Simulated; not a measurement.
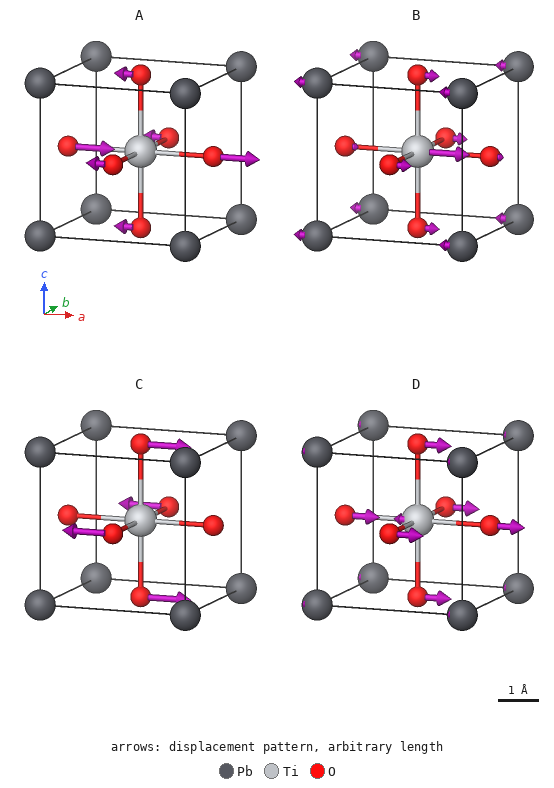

Four optical modes of solid TiPbO$_{3}$ (a generated structure) at a fixed volume at the zone centre, in no order (one member of each degenerate set). The purple arrows are the displacements of the atoms (eigenvector over the root of the mass), of arbitrary overall length and sign. A ball-and-stick model of the cell of the calculation, seen slightly off an axis. Only the shorter bonds are drawn.

All numbers below come from DFT r2SCAN, scalar-relativistic, plane waves, PAW. Settings: plane-wave cutoff 500 eV; k-point mesh 8 × 8 × 8; occupations fixed; no spin polarisation.

Frequencies are those without the non-analytic (LO–TO) term.

### Rank the modes by frequency, softest first.

D (172i cm⁻¹), B (102 cm⁻¹), C (243 cm⁻¹), A (485 cm⁻¹). D, T₁u: The O sublattice moves against the Ti and Pb sublattices, along a; it stretches the shortest O–Ti bonds (1.97 Å); the kinetic energy is shared as O 79 %, Ti 16 %, Pb 5 %. B, T₁u: All motion is along a; it stretches the shortest O–Ti bonds (1.97 Å); the kinetic energy is shared as Ti 68 %, Pb 26 %, O 6 %. C, T₂u: The Pb and Ti atoms stay at rest; all motion is along a; atoms of one kind move against one another, with no net shift of their sublattice. A, T₁u: The Pb atoms hardly move; all motion is along a; it stretches the shortest O–Ti bonds (1.97 Å); the kinetic energy is shared as O 99 %, Ti 1 %.

Run time: the r2SCAN phonon run behind this took 5 min of wall time on 2 threads of Arm Neoverse V2, with a peak memory of 2.8 GiB. The command was `dft run input.yaml --threads 2 --pin off --max-ram 7168MiB --backend cpu --events-out ev --progress --plain --runs-dir out`. The host was shared, so the time is rough. The program was a development build.
